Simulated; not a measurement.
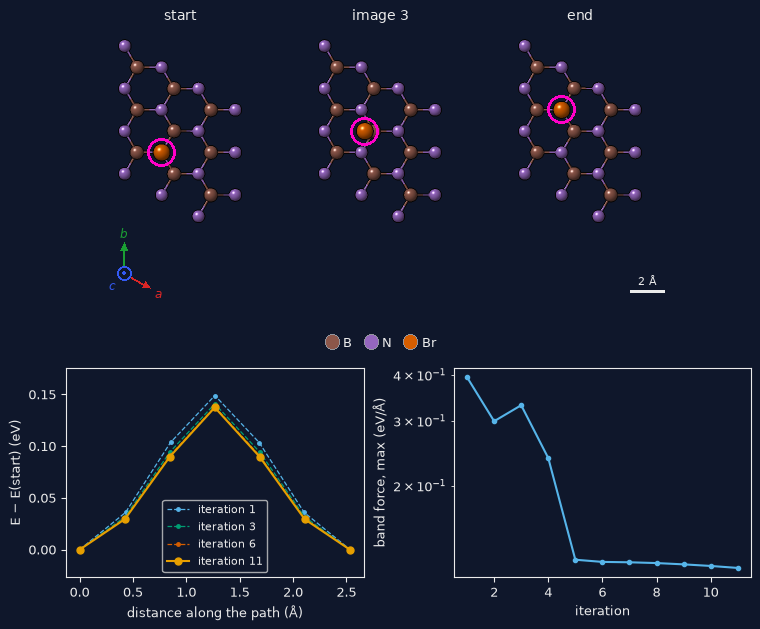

A nudged-elastic-band calculation for Br on hBN monolayer (19 atoms in the cell). Images are numbered from 0 (start) to 6 (end). The plot follows the band through its iterations. Style: ball-and-stick. Shown: the simulation cell, with the vacuum cut short (origin moved), along the c axis. The moving atom is ringed, with any periodic copies. Bonds to atoms that aren't drawn are left out.

Level of theory: DFT PBE, scalar-relativistic, plane waves, PAW. Set-up: plane-wave cutoff 420 eV; k-point mesh 2 × 2 × 1; Gaussian smearing 0.02 eV; spin collinear; 5 movable images; climbing image; force threshold 0.05 eV/Å; iteration limit 11; spring constant 10.0 eV/Å²; optimiser FIRE; starting path by image-dependent pair potential.

Question: How did the profile develop, and is the result final?

Answer: The result isn't final. The band hadn't converged when the run stopped after 11 iterations. The largest component of the band force went from 0.39 to 0.12 eV/Å. The barrier read from it is provisional, though the highest image hardly moved in the last two iterations. The first iteration put the highest image at 0.149 eV. The two ends have the same energy, and the highest point, image 3, lies 0.137 eV above the start.

Limits of the set-up: the periodic images lie only 7.5 Å apart, so the values are limited by the cell's size.

The run took roughly 18 core-minutes on a shared host.
